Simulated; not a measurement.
**C: geometry relaxation (part 2 of 2)**

Continued. System: C (5 atoms in the cell). Method: DFT, PBE, plane waves, PAW, spin-polarised; cutoff 420 eV, 8×8×10 k-mesh, Gaussian smearing of 0.02 eV, collinear spins. The structure was made by a generator, so it may or may not be a known phase. Some settings of this run were made unusual or wrong on purpose.

Geometry of the input (Å; fractional positions):
```
1.5083  -3.5903  0.0000
1.5083  3.5903  0.0000
0.0000  0.0000  2.5892
C  0.5000  0.5000  0.0000
C  0.3019  0.9954  0.2363
C  0.6981  0.0046  0.2363
C  0.0046  0.6981  0.7637
C  0.9954  0.3019  0.7637
```

### Log, continued
```
SCF iter   1: F=—  HF=-1249.780968 eV  |F-HF|=—  |Δ(HF+E_count)|=         —  Δρ=7.68e-5 (↑7.10e-5 ↓7.68e-5)  dr2=3.93e-7  dr2_m=1.29e-6  M=0.000 μB ∫|m|=0.000 μB  β_m=0.30  ethr=2.02e-9  ⟨swp⟩=2.6  Hψ=31809  notcnv=0
preconditioner: auto → none  [insulator: Δε(μ)=3.317 eV  Ē_g=31.012 eV  σ=0.020 eV  W_gap=1.00  n_scr=8 (ndim 8)  ℏωp=31.4 eV  f_vac=0.000  D(μ)=0.00/eV (n_scr^D=0)  ε∞_Penn≈2.0]
SCF iter   2: F=—  HF=-1249.780969 eV  |F-HF|=—  |Δ(HF+E_count)|=   7.77e-7  Δρ=5.31e-5 (↑4.99e-5 ↓5.31e-5)  dr2=1.41e-7  dr2_m=6.37e-7  M=0.000 μB ∫|m|=0.000 μB  β_m=0.61  ethr=1.97e-9  ⟨swp⟩=1.0  Hψ=9072  notcnv=0
SCF iter   3: F=—  HF=-1249.780970 eV  |F-HF|=—  |Δ(HF+E_count)|=   8.85e-7  Δρ=9.71e-6 (↑9.10e-6 ↓9.71e-6)  dr2=9.70e-8  dr2_m=7.11e-9  M=0.000 μB ∫|m|=0.000 μB  β_m=0.50  ethr=2.75e-10  ⟨swp⟩=3.7  Hψ=23080  notcnv=0
iter 4 did not close the SCF: its close was put off for a magnetic moment that had not settled (scf_convergence_deferred on its scf_iter line)
SCF iter   4: F=-1249.780970 eV  HF=-1249.780970 eV  |F-HF|=3.67e-9  |Δ(HF+E_count)|=   1.63e-8  Δρ=3.92e-6 (↑2.85e-6 ↓3.92e-6)  dr2=7.76e-10  dr2_m=2.77e-9  M=0.000 μB ∫|m|=0.000 μB  β_m=0.69  ethr=2.75e-10  ⟨swp⟩=2.0  Hψ=20990  notcnv=0
iter 5 did not close the SCF: its close was put off for a magnetic moment that had not settled (scf_convergence_deferred on its scf_iter line)
SCF iter   5: F=-1249.780970 eV  HF=-1249.780970 eV  |F-HF|=1.68e-10  |Δ(HF+E_count)|=   4.66e-9  Δρ=8.50e-7 (↑6.96e-7 ↓8.50e-7)  dr2=1.34e-11  dr2_m=1.52e-10  M=0.000 μB ∫|m|=0.000 μB  β_m=0.83  ethr=3.88e-12  ⟨swp⟩=1.0  Hψ=21643  notcnv=0
SCF iter   6: F=-1249.780970 eV  HF=-1249.780970 eV  |F-HF|=2.96e-12  |Δ(HF+E_count)|=  2.19e-10  Δρ=1.12e-7 (↑1.12e-7 ↓9.47e-8)  dr2=6.22e-12  dr2_m=1.77e-12  M=0.000 μB ∫|m|=0.000 μB  ethr=1.00e-12  ⟨swp⟩=1.0  Hψ=21674  notcnv=0
the starting moments were not kept: the SCF closed with an absolute magnetisation of 1.0e-6 μB, where they sum to 40 μB in size (5 sites). That is at most 0.1 of that sum. Measured as dr2_m measures the in/out step, that magnetisation stands 1.9e-13 eV from none, at or under the dr2_threshold of 5.5e-8 eV: it is no larger than a step whose dr2_m would equal this threshold.
SCF 3 converged in 6 iterations: F = -1249.780970 eV  dr2 = 6.22e-12
relax step   3: F+E_penalty+E_count = -1249.78096974 eV  Δ(F+E_penalty+E_count) = +3.249e-5 eV  max|allowed force component| = 9.675e-4 eV/Å  Δτ_max = 0.0001 Å  P = +0.015 GPa  Ω = 28.056 Å³  energy of the carried Pulay correction = -8.950e-5 eV  (6 SCF iters, dr2 threshold 5.50e-8 eV, accepted)
Initial wavefunctions: pseudopotential atomic-orbital guess (no wavefunctions were taken with the density)
iter 1 solved again at ethr=5.29e-8 eV; its pass at ethr=3.10e-3 eV (dr2=1.06e-5 eV) is discarded
SCF iter   1: F=—  HF=-1249.781094 eV  |F-HF|=—  |Δ(HF+E_count)|=         —  Δρ=3.49e-6 (↑3.49e-6 ↓3.48e-6)  dr2=1.82e-9  dr2_m=1.77e-12  M=0.000 μB ∫|m|=0.000 μB  β_m=0.30  ethr=5.29e-8  ⟨swp⟩=3.2  Hψ=66534  notcnv=0
eigensolver tolerance schedule: the retry pair's looser diagonalisation over-reported the residual by 5805.13 of it (diagonalisation noise at 0.11 of the residual, at the tolerance the schedule requests for it); recorded, not acted on — ethr = c·dr2/N_el stays at c = 1.0e-1
preconditioner: auto → none  [insulator: Δε(μ)=3.319 eV  Ē_g=31.012 eV  σ=0.020 eV  W_gap=1.00  n_scr=8 (ndim 8)  ℏωp=31.4 eV  f_vac=0.000  D(μ)=0.00/eV (n_scr^D=0)  ε∞_Penn≈2.0]
SCF iter   2: F=—  HF=-1249.781094 eV  |F-HF|=—  |Δ(HF+E_count)|=   2.66e-7  Δρ=2.44e-6 (↑2.44e-6 ↓2.43e-6)  dr2=8.55e-10  dr2_m=1.03e-12  M=0.000 μB ∫|m|=0.000 μB  β_m=0.62  ethr=9.12e-12  ⟨swp⟩=2.2  Hψ=11072  notcnv=0
SCF iter   3: F=-1249.781094 eV  HF=-1249.781094 eV  |F-HF|=2.27e-12  |Δ(HF+E_count)|=   2.18e-9  Δρ=1.57e-7 (↑1.57e-7 ↓1.46e-7)  dr2=8.85e-12  dr2_m=4.22e-14  M=0.000 μB ∫|m|=0.000 μB  ethr=1.00e-12  ⟨swp⟩=2.1  Hψ=23882  notcnv=0
the starting moments were not kept: the SCF closed with an absolute magnetisation of 1.9e-7 μB, where they sum to 40 μB in size (5 sites). That is at most 0.1 of that sum. Measured as dr2_m measures the in/out step, that magnetisation stands 8.0e-15 eV from none, at or under the dr2_threshold of 5.0e-11 eV: it is no larger than a step whose dr2_m would equal this threshold.
SCF 4 converged in 3 iterations: F = -1249.781094 eV  dr2 = 8.85e-12
relax step   4: F+E_penalty+E_count = -1249.78109425 eV  Δ(F+E_penalty+E_count) = -1.245e-4 eV  max|allowed force component| = 9.520e-4 eV/Å  Δτ_max = 0.0000 Å  P = +0.022 GPa  Ω = 28.056 Å³  stress off target by 2.74e-2 GPa  SCF on the basis re-selected at this cell (its energy is not comparable with the rows above)  (3 SCF iters)
```

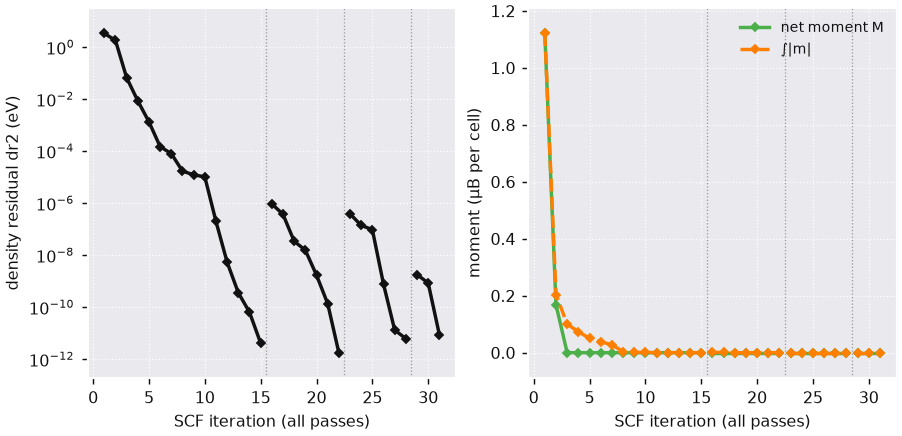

Figure 1. Convergence of the self-consistent field: density residual dr2 and magnetic moment against the SCF iteration. The dotted lines part the SCF passes of the relaxation: geometry steps, rejected trials and re-solves on a re-selected basis. The passes take 15, 7, 6 and 3 iterations. The net moment goes from 1.1 to 0.0 μB per cell, and ∫|m| falls to zero.

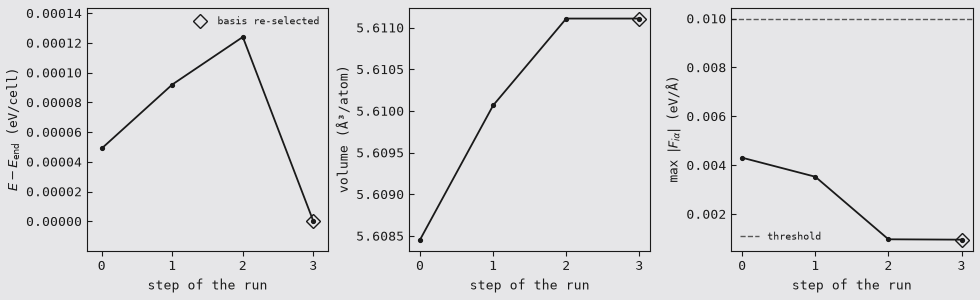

Figure 2. Progress of the relaxation, step by step (the first geometry is step 0 here and step 1 in the log). No atom moves by more than 0.005 Å relative to the cell. Over 2 geometry steps the energy rises by 0.1 meV per cell of the calculation. Largest force component: 0.0043 eV/Å at the start, 0.00095 eV/Å at the end. Pressure: 0.20 GPa at the start and 0.02 GPa at the end. A last SCF at the same geometry on a re-selected plane-wave basis shifts the energy by −0.1 meV per cell of the calculation.

```
basis re-selected at this cell: Δ(F+E_penalty+E_count) = -1.245e-4 eV, ΔP = +0.006 GPa vs the last step (what re-selecting the basis moved, of the pressure what is left beyond the Pulay correction that the steps carried, after the strain that the cell walked since its last selection, with what the two solves' SCF thresholds leave and, on support functions, any second-order correction that the steps lacked; it is no measure of the basis error at this ecutwfc). This SCF's stress stands 2.74e-2 GPa from its target on what of the cell is left free (relax.cell.stress_tol is 5.00e-2 GPa) and its largest allowed force component is 9.52e-4 eV/Å (relax.f_tol is 1.00e-2 eV/Å): within both
SCF converged after 3 iterations
Magnetization: 0.0000 μB (10.0000 up, 10.0000 down)
Absolute magnetization: 0.0000 μB (∫|ρ↑−ρ↓|, with the PAW one-centre terms)
Spin contamination: 0.0000 ħ² per cell (⟨S²⟩ above its minimum at these occupations)
Per-site moments (μB) at R_I (Å): [(5.2470805578797996e-8, 0.6789749107714288), (-5.659650336036924e-9, 0.6258466616842457), (-5.6596503250865914e-9, 0.6258466616842457), (-5.659650320082611e-9, 0.6258466616842457), (-5.659650314605943e-9, 0.6258466616842457)]
Free energy (F): -1249.781094 eV
Harris-Foulkes:  -1249.781094 eV  (|F-HF|=2.27e-12)
Internal energy: -1249.781094 eV  (E = F + TS)
E sigma→0 (E₀):  -1249.781094 eV
Fermi energy:    14.670451 eV
--- Per-component energies (eV) ---
  E_band       = 97.529877
  E_kinetic    = 453.842662
  E_local      = -267.814321  (includes V_loc(G=0)·N_el)
  E_nonlocal   = 133.296973
  E_hartree    = 55.165345
  E_xc         = -241.951824
  E_vxc        = -300.355493  (∫ρ·V_xc dr)
  E_paw        = -494.891516  (= ΣΔE_a)
  E_vpaw       = -31.770689  (= ΣTr[D̂ρ^β])
  E_aug_tail   = 0.000039  (compensation charges beyond the density's cutoff)
  E_ewald      = -887.428452
  E_smearing   = -0.000000  (= −TS)
  E_closure    = 0.000000  (closes the sum)
  Σ components = -1249.781094   (vs F -1249.781094, Δ=0.00e0)
--- Forces (eV/Å), atoms counted from 1 ---
  atom   1  C     -0.00000000     0.00000000     0.00000000
  atom   2  C     -0.00075878    -0.00028806    -0.00095205
  atom   3  C      0.00075878     0.00028806    -0.00095205
  atom   4  C      0.00075878    -0.00028806     0.00095205
  atom   5  C     -0.00075878     0.00028806     0.00095205
  max |Σ_I F_I| component: 1.72e-16 eV/Å
--- Stress (GPa, compression-positive) ---
        0.010918      -0.000000       0.000000
       -0.000000       0.027380      -0.000000
        0.000000      -0.000000       0.026789
  P = ⅓ Tr σ = 0.0217 GPa (0.217 kbar)
--- Band table (eV; the first three rows and the last of 252) ---
  k-point 0 ↑: bands = ["-8.0822", "0.6216", "1.1392", "5.4438", "6.2207", "6.6720", "7.2688", "8.1287", "12.2652", "12.5451", "17.0670", "21.3678", "22.0531", "22.2835", "22.5137", "23.2179", "23.7338", "26.3782", "27.9853", "29.1533", "30.5966", "32.4125", "33.1915", "34.2954", "35.5020", "35.5670", "38.2470", "39.5855", "42.8253", "47.3098", "49.1735", "51.6126", "54.1463", "54.3143", "55.0874", "55.5393"]
  k-point 1 ↑: bands = ["-7.9097", "0.7634", "1.2781", "4.8182", "6.3454", "6.7699", "7.0724", "8.1543", "11.6134", "12.4419", "17.6444", "20.9154", "21.1751", "21.8753", "22.8041", "23.2315", "24.6767", "26.2368", "28.1472", "29.5442", "30.2538", "32.4585", "33.2660", "33.6793", "35.2519", "37.9664", "39.6772", "39.7166", "42.7599", "46.3799", "50.0412", "50.1638", "52.7716", "53.7631", "54.2099", "57.6028"]
  k-point 2 ↑: bands = ["-7.3971", "1.1820", "1.5511", "3.2080", "6.6869", "7.0375", "7.1055", "8.3554", "10.1403", "11.5397", "18.4176", "19.6250", "20.1644", "21.0450", "22.7319", "24.3345", "25.8522", "26.4949", "28.7551", "29.5963", "29.6841", "33.0188", "33.8347", "33.8891", "35.9077", "39.5044", "40.9036", "42.5899", "43.6301", "45.4781", "47.8505", "50.3599", "51.6153", "51.6449", "54.8548", "58.1734"]
  k-point 125 ↓: bands = ["-2.8976", "-2.1479", "-1.1392", "1.4536", "7.0606", "7.0902", "8.9036", "9.0171", "10.8579", "11.2507", "17.7360", "19.1033", "19.5189", "21.5943", "22.0067", "22.8645", "24.0984", "24.5633", "24.6781", "28.5825", "32.6115", "34.1594", "36.6235", "37.8636", "38.6219", "39.8540", "42.0686", "42.7431", "45.0137", "50.1549", "50.7515", "51.9240", "52.9441", "55.6877", "56.3294", "59.7730"]
--- Relaxed structure (3 steps of the walk, 3 accepted, 1 SCFs on fresh bases) ---
  F+E_penalty+E_count = -1249.78109425 eV   max|allowed force component| = 9.520e-4 eV/Å   (the final SCF, on the basis selected at the relaxed cell)
  cell:  # Å, volume = 28.0555 Å³
    - [1.5087691189776669, -3.5909976374084414, 0.0]
    - [1.5087691189776669, 3.5909976374084414, 0.0]
    - [0.0, 0.0, 2.589111692075637]
  atoms:
    - { symbol: C, position: [0.5, 0.5, 0.0] }
    - { symbol: C, position: [0.30188840172883474, 0.9954304367068856, 0.23628111157084403] }
    - { symbol: C, position: [0.6981115982711653, 0.004569563293114642, 0.23628111157084403] }
    - { symbol: C, position: [0.004569563293114642, 0.6981115982711653, 0.763718888429156] }
    - { symbol: C, position: [0.9954304367068856, 0.30188840172883474, 0.763718888429156] }
```

### Trajectory as extended XYZ (Å, eV, eV/Å), 4 frames, from step=1 to step=4
```
5
Lattice="1.5083 -3.5903 0.0000 1.5083 3.5903 0.0000 0.0000 0.0000 2.5892" Properties=species:S:1:pos:R:3:forces:R:3 step=1 energy=-1249.78104 pressure_GPa=0.20
C     1.5083    0.0000    0.0000    0.0000   0.0000   0.0000
C     1.9567    2.4901    0.6119    0.0043  -0.0004  -0.0024
C     1.0599   -2.4901    0.6119   -0.0043   0.0004  -0.0024
C     1.0599    2.4901    1.9773   -0.0043  -0.0004   0.0024
C     1.9567   -2.4901    1.9773    0.0043   0.0004   0.0024
5
Lattice="1.5087 -3.5909 0.0000 1.5087 3.5909 0.0000 0.0000 0.0000 2.5888" Properties=species:S:1:pos:R:3:forces:R:3 step=2 energy=-1249.78100 pressure_GPa=0.09
C     1.5087    0.0000    0.0000    0.0000   0.0000   0.0000
C     1.9573    2.4905    0.6117   -0.0035   0.0001  -0.0016
C     1.0601   -2.4905    0.6117    0.0035  -0.0001  -0.0016
C     1.0601    2.4905    1.9771    0.0035   0.0001   0.0016
C     1.9573   -2.4905    1.9771   -0.0035  -0.0001   0.0016
5
Lattice="1.5088 -3.5910 0.0000 1.5088 3.5910 0.0000 0.0000 0.0000 2.5891" Properties=species:S:1:pos:R:3:forces:R:3 step=3 energy=-1249.78097 pressure_GPa=0.02
C     1.5088    0.0000    0.0000    0.0000   0.0000   0.0000
C     1.9574    2.4905    0.6118   -0.0007  -0.0003  -0.0010
C     1.0602   -2.4905    0.6118    0.0007   0.0003  -0.0010
C     1.0602    2.4905    1.9774    0.0007  -0.0003   0.0010
C     1.9574   -2.4905    1.9774   -0.0007   0.0003   0.0010
5
Lattice="1.5088 -3.5910 0.0000 1.5088 3.5910 0.0000 0.0000 0.0000 2.5891" Properties=species:S:1:pos:R:3:forces:R:3 step=4 energy=-1249.78109 pressure_GPa=0.02
C     1.5088    0.0000    0.0000    0.0000   0.0000   0.0000
C     1.9574    2.4905    0.6118   -0.0008  -0.0003  -0.0010
C     1.0602   -2.4905    0.6118    0.0008   0.0003  -0.0010
C     1.0602    2.4905    1.9774    0.0008  -0.0003   0.0010
C     1.9574   -2.4905    1.9774   -0.0008   0.0003   0.0010
```

### What the run reported

```json
{"quantity": "outcome", "value": "converged"}
{"quantity": "space group (tolerance 0.01 Å)", "value": "C222 (21)"}
{"quantity": "electrons treated", "value": "20"}
{"quantity": "free energy", "value": "−1249.7811 eV"}
{"quantity": "Fermi energy", "value": "14.670 eV"}
{"quantity": "gap on the k-point mesh", "value": "3.32 eV"}
{"quantity": "net moment of the cell", "value": "0.00 μB"}
{"quantity": "integrated absolute moment", "value": "0.00 μB"}
{"quantity": "pressure", "value": "0.02 GPa"}
{"quantity": "final volume", "value": "28.06 Å³"}
{"quantity": "largest force (length of the vector) at the end", "value": "0.001 eV/Å"}
{"quantity": "final cell", "value": "a = 3.895 Å, b = 3.895 Å, c = 2.589 Å, α = 90.00°, β = 90.00°, γ = 134.42°"}
{"quantity": "hardware", "value": "1 thread of Intel Xeon (Sapphire Rapids), 16 GiB of memory available, shared host"}
{"quantity": "wall time", "value": "62 s"}
{"quantity": "peak memory", "value": "0.53 GiB"}
```

### Remarks

This input holds a deliberate fault: an impossible spin (`magnetization`). The run converged; whether the setting changed the result can't be told without a sound run beside it. The program warns: some starting moments were not kept.
